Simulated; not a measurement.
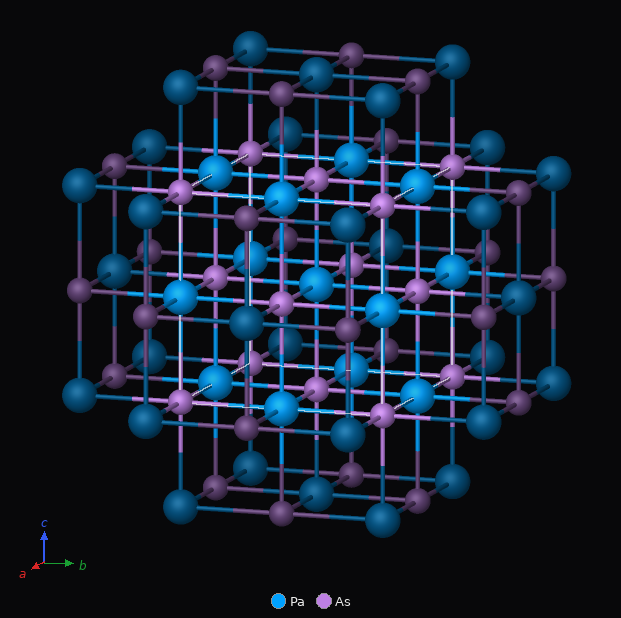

A ball-and-stick picture of a crystal structure, seen slightly off an axis. The frame is the conventional unit cell; atoms at its boundary are shown with their periodic copies. Bonded neighbours in the next cells are drawn too, in fainter colours.

PaAs, rock salt (NaCl type), space group Fm-3m (No. 225), a = 5.789 Å, b = 5.789 Å, c = 5.789 Å, α = 90.00°, β = 90.00°, γ = 90.00°. The structure comes from a structure type filled with these elements by a generator (whether the compound takes this form wasn't checked). Earlier steps of the study may have refined or changed the cell and positions. It was the input of a calculation with the program.

This one geometry was computed with an electronic-structure code (DFT, plane waves, PAW) at five levels of theory: PBE, PBE with spin-orbit coupling, LDA, r2SCAN and PBEsol.

> Which level gives the highest pressure at this volume, and what does that say about its equilibrium volume?

Highest: PBE (0.0 GPa) and PBE with spin-orbit coupling (0.2 GPa), which points to the largest equilibrium volume. Lowest, with the smallest volume: LDA (-6.1 GPa). Levels within 0.5 GPa of each other can't be told apart.

> How does the band gap change with the level of theory?

All levels give a metal.

> Collect the results in a table.

| level | cutoff (eV) | k-mesh of the run's cell | gap (eV) | pressure (GPa) | absolute moment (μB/atom) |
| --- | --- | --- | --- | --- | --- |
| PBE | 420 | 10×10×10 | metal | 0.0 | 0.00 |
| PBE with spin-orbit coupling | 420 | 10×10×10 | metal | 0.2 | 0.00 |
| LDA | 420 | 10×10×10 | metal | -6.1 | 0.00 |
| r2SCAN | 500 | 10×10×10 | metal | -0.4 | 0.00 |
| PBEsol | 420 | 10×10×10 | metal | -4.1 | 0.00 |

Gaps are taken on the k-mesh or band path of each run.

Wall times with 2 atoms in the input: PBEsol single point, 4.9 s; LDA single point, 5.1 s; r2SCAN single point, 21 s; PBE elastic-constant run, 32 s; PBE single point with spin-orbit coupling, 1.7 min. They ran on 2 threads of Arm Neoverse V1. Launch command: `dft run input.yaml --threads 2 --pin off --max-ram 3072MiB --backend cpu --events-out ev --progress --plain --runs-dir out`. This isn't a like-for-like benchmark. The hosts were shared, so the times are rough. The program was a development build.
